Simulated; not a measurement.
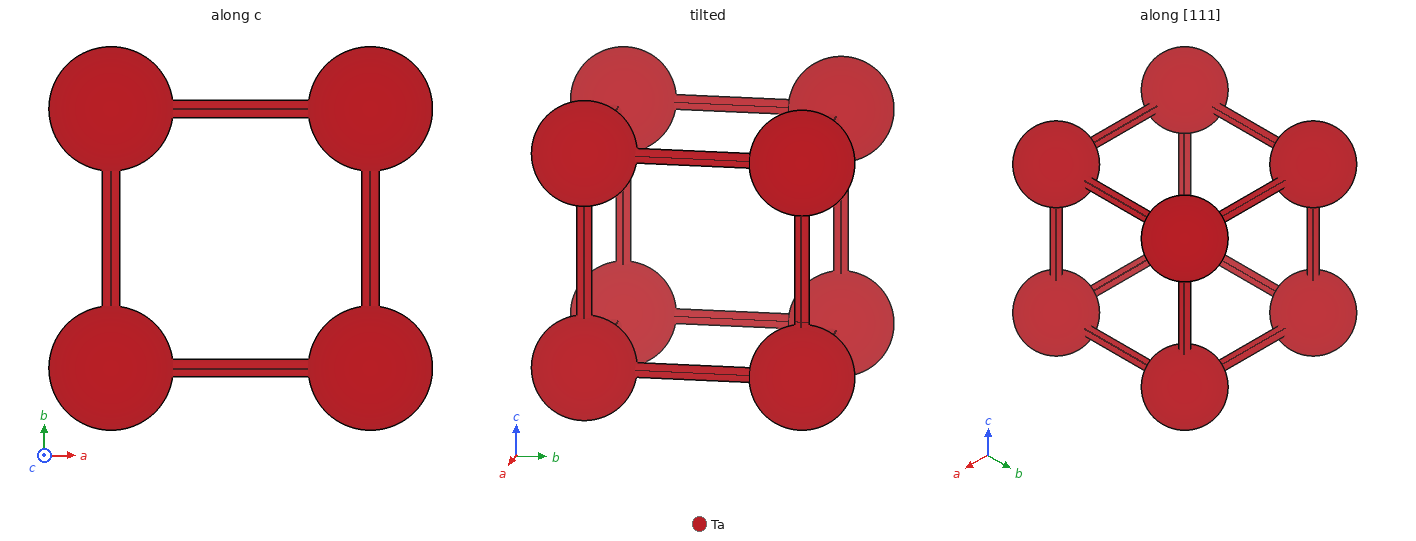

The crystal in a ball-and-stick representation, seen along the c axis, slightly off an axis and along [111]. The wireframe shows the conventional unit cell.

**What is the number of atoms per cell?**

1 (tantalum), counting shared atoms by their share.

**State the lattice type.**

Primitive cubic.

**Identify the space group.**

Pm-3m (No. 221), with Ta on 1a.

**Give the prototype.**

Simple cubic (α-Po type).

**What kind of network do the bonds form?**

The bonds build a three-dimensional framework.

Provenance: a textbook structure type filled with this element (whether it is the usual form wasn't checked). Relaxation method: DFT r2SCAN, scalar-relativistic, plane waves, PAW.

Time and hardware: the r2SCAN cell relaxation behind this needed 28 s of wall time on one thread (processor not recorded). The program was a development build.
